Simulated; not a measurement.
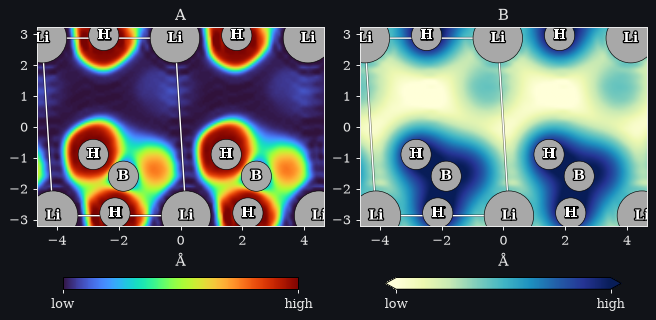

LiBH₄: 2 fields on the (100) plane of the conventional cell, with unlabelled colour scales. Grey discs cover the atomic cores.

Space group P1; a structure generated by program, which may or may not match a known phase.

Theory: DFT r2SCAN, scalar-relativistic, plane waves, PAW.

**Match the panels to the quantities (electron localisation function and valence pseudo-density).**

Panel A: electron localisation function. Panel B: valence pseudo-density. From the grid: B–H (1.23 Å): the density is about 1.1 e/Å³ at the midpoint; the ELF climbs to about 1 towards the hydrogen, as it does in any bond to H (a covalent bond by its length).

Timing: the r2SCAN single point behind this (12 atoms in its input) took 3.9 min (wall time) on one thread of Arm Neoverse V1, with a peak memory of 1 GiB. The host was shared, so the time is rough. The program was a development build.
